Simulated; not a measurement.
**Run report: SnCl$_{2}$, geometry relaxation**

The run: geometry relaxation of SnCl$_{2}$ (Fd-3m, 6 atoms in the cell). Method and program: DFT PBE, scalar-relativistic, plane waves, PAW, no spin polarisation.

The structure was made by swapping elements on the sites of another compound; it need not be a known phase. It belongs to a series of runs on one base structure; here: cubic Laves (C15) type (Fd-3m, No. 227). Figures and captions count atoms from 1; the log counts them from 0 in places.

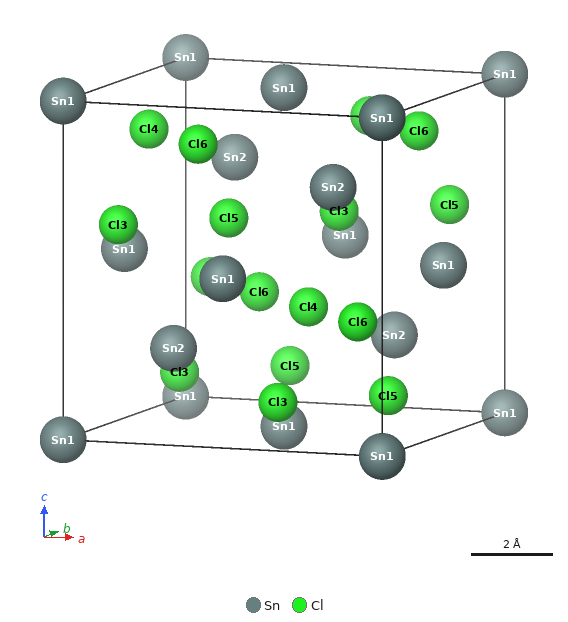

**Figure 1.** The starting structure (ball-and-stick view of the cell 4 times as large as that of the calculation, set on its symmetry axes, seen slightly off an axis; atoms are numbered from 1 in the order of the input).

### Summary

| quantity | value |
| --- | --- |
| outcome | converged |
| space group (tolerance 0.01 Å) | Fd-3m (227) |
| electrons treated | 56 |
| free energy | −16365.3983 eV |
| Fermi energy | 5.936 eV |
| gap on the k-point mesh | none (metallic) |
| pressure | −0.01 GPa |
| final volume | 152.80 Å³ |
| largest force (length of the vector) at the end | under 0.001 eV/Å |
| final cell | a = 6.001 Å, b = 6.001 Å, c = 6.001 Å, α = 60.00°, β = 60.00°, γ = 60.00° |
| hardware | 1 thread of Arm Neoverse V2, 24 GiB of memory available, shared host |
| wall time | 23 s |
| peak memory | 0.47 GiB |

### Input
```yaml
crystal:
  lattice:
    - [0.0, 4.2432540122, 4.2432540122]
    - [4.2432540122, 0.0, 4.2432540122]
    - [4.2432540122, 4.2432540122, 0.0]
  atoms:
    - { symbol: Sn, position: [0.0, 0.0, 0.0] }
    - { symbol: Sn, position: [0.25, 0.25, 0.25] }
    - { symbol: Cl, position: [0.625, 0.625, 0.625] }
    - { symbol: Cl, position: [0.125, 0.625, 0.625] }
    - { symbol: Cl, position: [0.625, 0.625, 0.125] }
    - { symbol: Cl, position: [0.625, 0.125, 0.625] }
basis:
  ecutwfc: 420
kpoints:
  mp_grid: { grid: [8, 8, 8] }
hamiltonian:
  xc: pbe
scf:
  occupations: { method: gaussian, width: 0.1 }
output:
  forces: true
  stress: true
  eigenvalues: true
  write_density: true
  write_potential: true
  elf: true
  volumetric_format: npy
relax:
  adjacent_minimum: "off"
  f_tol: 0.01
  max_steps: 80
  cell: { stress_tol: 0.05 }
```

Command:
```bash
dft run input.yaml --threads 1 --pin off --max-ram 2560MiB --backend cpu --events-out ev --progress --plain --runs-dir out
```

### The program's output
```
Engine: dft, aarch64-unknown-linux-gnu
Pseudopotentials: kind: paw
Pseudopotential: Sn, paw, valence charge 14, recommended cutoff 420 eV (normal), Sn.paw
Pseudopotential: Cl, paw, valence charge 7, recommended cutoff 420 eV (normal), Cl.paw
Functional definition: PBE
  parameter kappa = 0.804
  parameter beta = 0.06672455060314922
  exchange = pbe_x(kappa = kappa, mu = beta*pi^2/3)
  correlation = pbe_c(beta = beta)
Crystal: 6 atoms, lattice volume = 152.801 Å³
Basis set: ecut = 420 eV, 2975 PW (Γ), exchange–correlation on 90×90×90 points (8 copies of the dense FFT grid, shifted against one another)
Bands: 34, of which v1, the nominal top of the filled ones, is band 28 counted from 1 (27 counted from 0)
Symmetry: 48 space group operations
Space group: Fd-3m (ITA 227), of the structure as read, at distance tolerance 5.3e-5 Å
k-points: 29 of 512
Non-local potential: Sn, projectors of the file, l = 0: 2, l = 1: 2, l = 2: 2, l = 3: 2
Non-local potential: Cl, projectors of the file, l = 0: 2, l = 1: 2, l = 2: 2
PAW form: soft (Blöchl's): semilocal exchange-correlation on the pseudo side does not see the compensation charge
PAW one-centre angular grid: Sn, 590 points (default); XC on 64 Gauss nodes
PAW one-centre angular grid: Cl, 110 points (default); XC on 64 Gauss nodes
Initial density: superposition of atomic densities (neutral atoms: chi_scale 0, normalization atom), corrected by the library's trained network
Initial wavefunctions: pseudopotential atomic-orbital guess
Functional: x = pbe(κ = 0.804, μ = 0.2195149727645171), c = pbe(β = 0.06672455060314922)
SCF iter   1: F=—  HF=-16365.421214 eV  |F-HF|=—  |Δ(HF+E_count)|=         —  Δρ=7.80e-3  dr2=2.38e-1  ethr=1.77e-3  ⟨swp⟩=8.0  Hψ=4405  notcnv=0
preconditioner: auto → Kerker (q_TF=auto, 2.308 Å⁻¹)  [metal: Δε(μ)=0.008 eV  Ē_g=13.215 eV  σ=0.100 eV  W_gap=0.04  n_scr=26 (ndim 8)  ℏωp=22.5 eV  f_vac=0.000  D(μ)=9.44/eV (n_scr^D=112)]
SCF iter   2: F=—  HF=-16365.400490 eV  |F-HF|=—  |Δ(HF+E_count)|=   2.07e-2  Δρ=2.28e-3  dr2=3.14e-2  ethr=4.24e-4  ⟨swp⟩=1.0  Hψ=1219  notcnv=0
SCF iter   3: F=—  HF=-16365.398189 eV  |F-HF|=—  |Δ(HF+E_count)|=   2.30e-3  Δρ=7.45e-4  dr2=7.32e-4  ethr=5.61e-5  ⟨swp⟩=1.0  Hψ=965  notcnv=0
SCF iter   4: F=—  HF=-16365.398205 eV  |F-HF|=—  |Δ(HF+E_count)|=   1.58e-5  Δρ=1.50e-4  dr2=9.55e-5  ethr=1.31e-6  ⟨swp⟩=2.4  Hψ=1518  notcnv=0
SCF iter   5: F=—  HF=-16365.398256 eV  |F-HF|=—  |Δ(HF+E_count)|=   5.11e-5  Δρ=5.44e-5  dr2=4.76e-6  ethr=1.71e-7  ⟨swp⟩=2.0  Hψ=1616  notcnv=0
SCF iter   6: F=—  HF=-16365.398257 eV  |F-HF|=—  |Δ(HF+E_count)|=   1.08e-6  Δρ=2.49e-5  dr2=2.41e-6  ethr=8.50e-9  ⟨swp⟩=2.0  Hψ=1716  notcnv=0
SCF iter   7: F=—  HF=-16365.398257 eV  |F-HF|=—  |Δ(HF+E_count)|=   1.58e-7  Δρ=5.50e-6  dr2=1.41e-7  ethr=4.30e-9  ⟨swp⟩=1.0  Hψ=965  notcnv=0
SCF iter   8: F=-16365.398257 eV  HF=-16365.398257 eV  |F-HF|=1.35e-10  |Δ(HF+E_count)|=   4.79e-9  Δρ=5.53e-7  dr2=1.02e-9  ethr=1.79e-10  ⟨swp⟩=10.3  Hψ=5995  notcnv=0
SCF 1 converged in 8 iterations: F = -16365.398257 eV  dr2 = 1.02e-9
  greatest PAW one-centre occupation: 0.992 electrons in one spin orbital (limit 2), on the Sn atom at site 1 (counted from 0), in its partial waves of l = 2
relax step   1: F+E_penalty+E_count = -16365.39825670 eV  Δ(F+E_penalty+E_count) = +0.000e0 eV  max|allowed force component| = 2.506e-18 eV/Å  Δτ_max = 0.0000 Å  P = -0.013 GPa  Ω = 152.801 Å³  (8 SCF iters, dr2 threshold 1.00e-7 eV, accepted)
Initial density: handed on by an earlier stage of this run
Initial wavefunctions: pseudopotential atomic-orbital guess (no wavefunctions were taken with the density)
iter 1 solved again at ethr=6.13e-8 eV; its pass at ethr=3.10e-3 eV (dr2=3.43e-5 eV) is discarded
SCF iter   1: F=—  HF=-16365.398194 eV  |F-HF|=—  |Δ(HF+E_count)|=         —  Δρ=5.34e-7  dr2=1.18e-9  ethr=6.13e-8  ⟨swp⟩=4.6  Hψ=7717  notcnv=0
eigensolver tolerance schedule: the retry pair's looser diagonalisation over-reported the residual by 29064.39 of it (diagonalisation noise at 1.35 of the residual, at the tolerance the schedule requests for it); recorded, not acted on — ethr = c·dr2/N_el stays at c = 1.0e-1
preconditioner: auto → Kerker (q_TF=auto, 2.308 Å⁻¹)  [metal: Δε(μ)=0.020 eV  Ē_g=13.200 eV  σ=0.100 eV  W_gap=0.11  n_scr=26 (ndim 8)  ℏωp=22.5 eV  f_vac=0.000  D(μ)=11.62/eV (n_scr^D=136)]
SCF iter   2: F=—  HF=-16365.398257 eV  |F-HF|=—  |Δ(HF+E_count)|=   6.24e-5  Δρ=4.36e-7  dr2=3.86e-10  ethr=2.11e-12  ⟨swp⟩=3.0  Hψ=2141  notcnv=0
SCF iter   3: F=—  HF=-16365.398257 eV  |F-HF|=—  |Δ(HF+E_count)|=  1.26e-10  Δρ=2.18e-7  dr2=1.09e-10  ethr=1.00e-12  ⟨swp⟩=2.1  Hψ=1690  notcnv=0
iter 4 did not close the SCF: its close was put off for the readings that it lacked (scf_convergence_deferred on its scf_iter line)
SCF iter   4: F=-16365.398257 eV  HF=-16365.398257 eV  |F-HF|=1.64e-11  |Δ(HF+E_count)|=  2.91e-11  Δρ=9.81e-8  dr2=1.90e-11  ethr=1.00e-12  ⟨swp⟩=1.0  Hψ=986  notcnv=0
iter 5 did not close the SCF: its close was put off for the readings that it lacked (scf_convergence_deferred on its scf_iter line)
SCF iter   5: F=-16365.398257 eV  HF=-16365.398257 eV  |F-HF|=0.00e0  |Δ(HF+E_count)|=  7.28e-12  Δρ=3.68e-8  dr2=9.33e-13  ethr=1.00e-12  ⟨swp⟩=1.0  Hψ=986  notcnv=0
iter 6 did not close the SCF: its close was put off for the readings that it lacked (scf_convergence_deferred on its scf_iter line)
SCF iter   6: F=-16365.398257 eV  HF=-16365.398257 eV  |F-HF|=7.28e-12  |Δ(HF+E_count)|=  1.82e-12  Δρ=7.64e-9  dr2=5.87e-14  ethr=1.00e-12  ⟨swp⟩=1.0  Hψ=986  notcnv=0
iter 7 did not close the SCF: its close was put off for the readings that it lacked (scf_convergence_deferred on its scf_iter line)
SCF iter   7: F=-16365.398257 eV  HF=-16365.398257 eV  |F-HF|=1.82e-12  |Δ(HF+E_count)|=  3.64e-12  Δρ=4.81e-9  dr2=2.18e-14  ethr=1.00e-12  ⟨swp⟩=1.0  Hψ=986  notcnv=0
SCF iter   8: F=-16365.398257 eV  HF=-16365.398257 eV  |F-HF|=5.46e-12  |Δ(HF+E_count)|=  1.82e-12  Δρ=1.59e-9  dr2=3.08e-15  ethr=1.00e-12  ⟨swp⟩=3.0  Hψ=3043  notcnv=0
SCF 2 converged in 8 iterations: F = -16365.398257 eV  dr2 = 3.08e-15
relax step   2: F+E_penalty+E_count = -16365.39825670 eV  Δ(F+E_penalty+E_count) = -3.729e-10 eV  max|allowed force component| = 2.409e-18 eV/Å  Δτ_max = 0.0000 Å  P = -0.013 GPa  Ω = 152.801 Å³  stress off target by 1.30e-2 GPa  SCF on the basis re-selected at this cell (its energy is not comparable with the rows above)  (8 SCF iters)
```

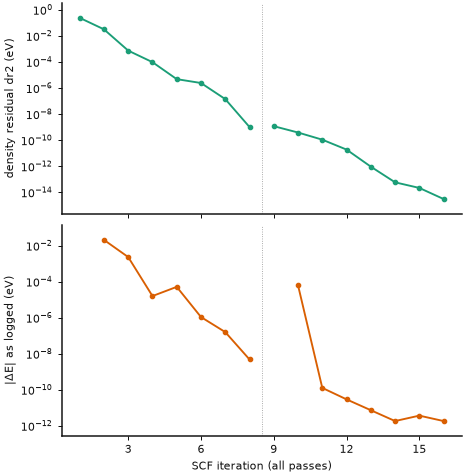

**Figure 2.** Convergence of the self-consistent field: density residual dr2 and size of the energy change against the SCF iteration. The dotted lines part the SCF passes of the relaxation: geometry steps, rejected trials and re-solves on a re-selected basis. The passes take 8 and 8 iterations.

```
basis re-selected at this cell: Δ(F+E_penalty+E_count) = -3.729e-10 eV, ΔP = +0.000 GPa vs the last step (what re-selecting the basis moved, of the pressure what is left beyond the Pulay correction that the steps carried, after the strain that the cell walked since its last selection, with what the two solves' SCF thresholds leave and, on support functions, any second-order correction that the steps lacked; it is no measure of the basis error at this ecutwfc). This SCF's stress stands 1.30e-2 GPa from its target on what of the cell is left free (relax.cell.stress_tol is 5.00e-2 GPa) and its largest allowed force component is 2.41e-18 eV/Å (relax.f_tol is 1.00e-2 eV/Å): within both
SCF converged after 8 iterations
Free energy (F): -16365.398257 eV
Harris-Foulkes:  -16365.398257 eV  (|F-HF|=5.46e-12)
Internal energy: -16365.340153 eV  (E = F + TS)
E sigma→0 (E₀):  -16365.369205 eV
Entropy (-TS):   -0.058104 eV (-9.684 meV/atom)
Fermi energy:    5.936427 eV
--- Per-component energies (eV) ---
  E_band       = -311.025443
  E_kinetic    = 1006.256020
  E_local      = -2743.505853  (includes V_loc(G=0)·N_el)
  E_nonlocal   = 47.989444
  E_hartree    = 1367.241183
  E_xc         = -1190.174750
  E_vxc        = -674.428933  (∫ρ·V_xc dr)
  E_paw        = -10899.425005  (= ΣΔE_a)
  E_vpaw       = -681.818850  (= ΣTr[D̂ρ^β])
  E_aug_tail   = 0.000365  (compensation charges beyond the density's cutoff)
  E_ewald      = -3953.721558
  E_smearing   = -0.058104  (= −TS)
  E_closure    = 0.000000  (closes the sum)
  Σ components = -16365.398257   (vs F -16365.398257, Δ=0.00e0)
--- Forces (eV/Å), atoms counted from 1 ---
  atom   1  Sn    -0.00000000    -0.00000000    -0.00000000
  atom   2  Sn    -0.00000000     0.00000000    -0.00000000
  atom   3  Cl    -0.00000000     0.00000000     0.00000000
  atom   4  Cl    -0.00000000     0.00000000    -0.00000000
  atom   5  Cl    -0.00000000     0.00000000    -0.00000000
  atom   6  Cl    -0.00000000    -0.00000000     0.00000000
  max |Σ_I F_I| component: 4.63e-18 eV/Å
--- Stress (GPa, compression-positive) ---
       -0.012972      -0.000000      -0.000000
        0.000000      -0.012972      -0.000000
       -0.000000       0.000000      -0.012972
  P = ⅓ Tr σ = -0.0130 GPa (-0.130 kbar)
--- Band table (eV; the first three rows and the last of 29) ---
  k-point 0: bands = ["-16.4835", "-16.4835", "-16.4835", "-16.4709", "-16.4709", "-16.4511", "-16.4511", "-16.4511", "-16.4498", "-16.4498", "-9.3586", "-7.7487", "-7.7487", "-7.7487", "-1.5713", "0.2614", "1.2490", "1.6741", "1.6741", "1.6741", "2.6597", "2.6597", "5.2036", "5.2036", "5.2036", "5.3196", "5.3196", "5.3196", "6.0633", "6.0633", "6.0633", "9.4125", "9.4125", "9.4125"]
  k-point 1: bands = ["-16.4840", "-16.4840", "-16.4830", "-16.4702", "-16.4702", "-16.4522", "-16.4522", "-16.4516", "-16.4490", "-16.4490", "-9.3189", "-7.8087", "-7.7506", "-7.7506", "-1.6004", "0.2432", "1.2205", "1.7273", "1.7273", "1.8388", "2.6107", "2.6107", "5.0609", "5.0609", "5.2062", "5.5094", "5.5094", "5.5725", "5.9241", "6.0458", "6.0458", "8.9827", "9.3459", "9.3459"]
  k-point 2: bands = ["-16.4850", "-16.4850", "-16.4817", "-16.4686", "-16.4686", "-16.4535", "-16.4535", "-16.4530", "-16.4482", "-16.4482", "-9.2086", "-7.9671", "-7.7550", "-7.7550", "-1.6516", "0.0911", "1.2693", "1.8168", "1.8168", "2.3784", "2.6073", "2.6073", "4.6604", "4.6604", "5.1930", "5.2127", "5.8648", "5.8648", "6.1241", "6.1241", "6.4237", "8.2271", "9.1839", "9.1839"]
  k-point 28: bands = ["-16.4884", "-16.4884", "-16.4687", "-16.4687", "-16.4612", "-16.4612", "-16.4589", "-16.4589", "-16.4453", "-16.4453", "-8.6167", "-8.6167", "-7.7910", "-7.7910", "-1.2470", "-1.2470", "2.0964", "2.0964", "3.2256", "3.2256", "3.2628", "3.2628", "3.3694", "3.3694", "4.4812", "4.4812", "5.5903", "5.5903", "6.3311", "6.3311", "7.8768", "7.8768", "8.9748", "8.9748"]
--- Relaxed structure (1 steps of the walk, 1 accepted, 1 SCFs on fresh bases) ---
  F+E_penalty+E_count = -16365.39825670 eV   max|allowed force component| = 2.409e-18 eV/Å   (the final SCF, on the basis selected at the relaxed cell)
  cell:  # Å, volume = 152.8013 Å³
    - [0.0, 4.2432540122, 4.2432540122]
    - [4.2432540122, 0.0, 4.2432540122]
    - [4.2432540122, 4.2432540122, 0.0]
  atoms:
    - { symbol: Sn, position: [0.0, 0.0, 0.0] }
    - { symbol: Sn, position: [0.25, 0.25, 0.25] }
    - { symbol: Cl, position: [0.6250000000000001, 0.6250000000000001, 0.6250000000000001] }
    - { symbol: Cl, position: [0.125, 0.6250000000000001, 0.6250000000000002] }
    - { symbol: Cl, position: [0.6250000000000001, 0.6250000000000001, 0.125] }
    - { symbol: Cl, position: [0.6250000000000001, 0.125, 0.6250000000000002] }
```

### Trajectory as extended XYZ (Å, eV, eV/Å), 2 frames, from step=1 to step=2
```
6
Lattice="0.0000 4.2433 4.2433 4.2433 0.0000 4.2433 4.2433 4.2433 0.0000" Properties=species:S:1:pos:R:3:forces:R:3 step=1 energy=-16365.39826 pressure_GPa=-0.01
Sn    0.0000    0.0000    0.0000    0.0000   0.0000   0.0000
Sn    2.1216    2.1216    2.1216    0.0000   0.0000   0.0000
Cl    5.3041    5.3041    5.3041    0.0000   0.0000   0.0000
Cl    5.3041    3.1824    3.1824    0.0000   0.0000   0.0000
Cl    3.1824    3.1824    5.3041    0.0000   0.0000   0.0000
Cl    3.1824    5.3041    3.1824    0.0000   0.0000   0.0000
6
Lattice="0.0000 4.2433 4.2433 4.2433 0.0000 4.2433 4.2433 4.2433 0.0000" Properties=species:S:1:pos:R:3:forces:R:3 step=2 energy=-16365.39826 pressure_GPa=-0.01
Sn    0.0000    0.0000    0.0000    0.0000   0.0000   0.0000
Sn    2.1216    2.1216    2.1216    0.0000   0.0000   0.0000
Cl    5.3041    5.3041    5.3041    0.0000   0.0000   0.0000
Cl    5.3041    3.1824    3.1824    0.0000   0.0000   0.0000
Cl    3.1824    3.1824    5.3041    0.0000   0.0000   0.0000
Cl    3.1824    5.3041    3.1824    0.0000   0.0000   0.0000
```

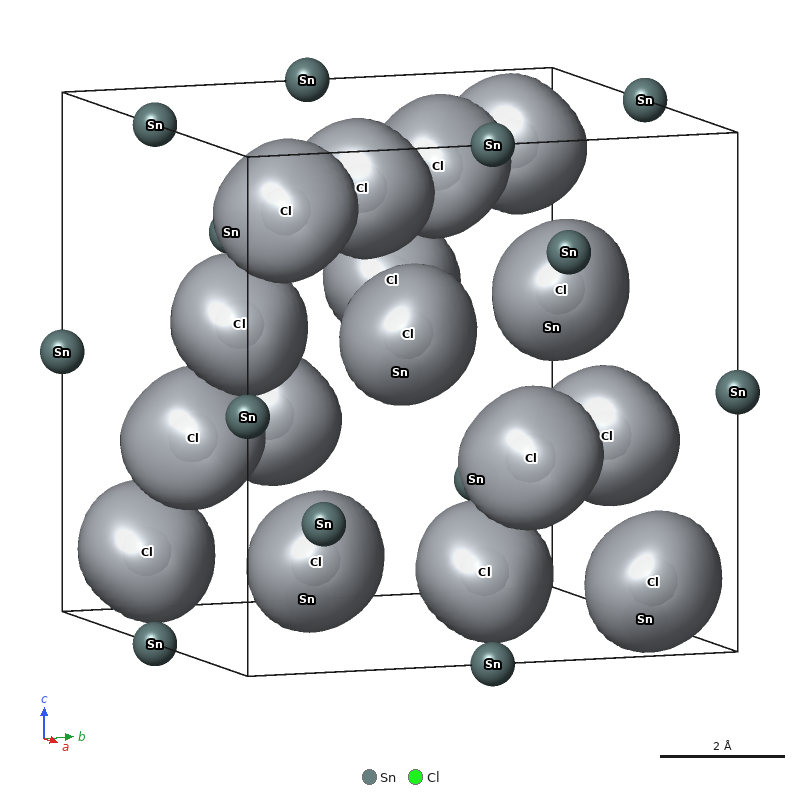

**Figure 3.** Isosurface of the electron localisation function at 0.7 (grey), seen slightly off an axis. Only the valence region is drawn (cores and ρ < 0.01 e/Å³ removed). Sticks mark near contacts. The outline is the cell set on symmetry axes. Core electrons are frozen (PAW), so the fields are smoothed inside the atomic spheres.

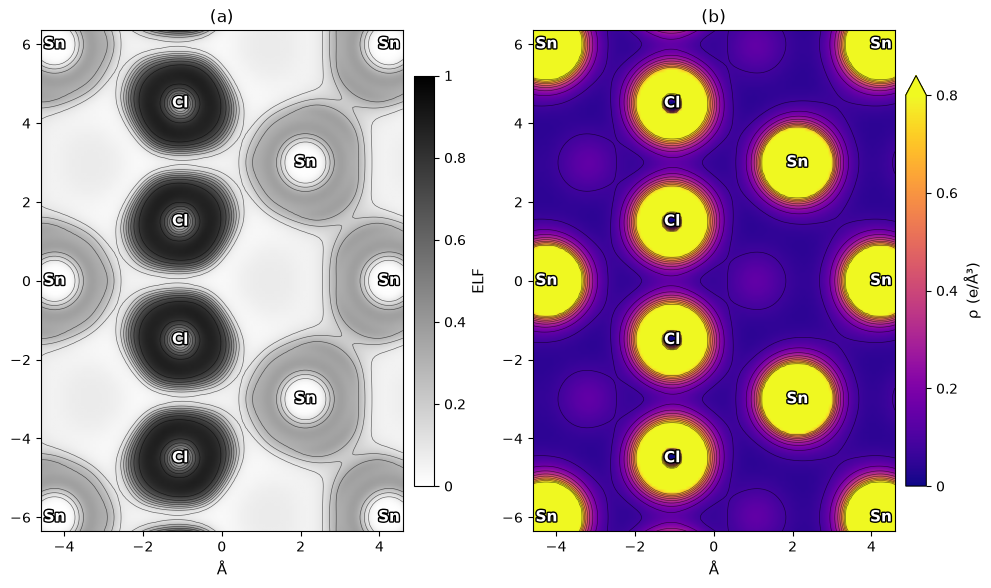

**Figure 4.** (a) ELF; (b) valence electron density on the (101) plane of the conventional cell. The section cuts through Sn and Cl sites. Away from the nuclei the density in this plane falls to 0.04 e/Å³ at its lowest.
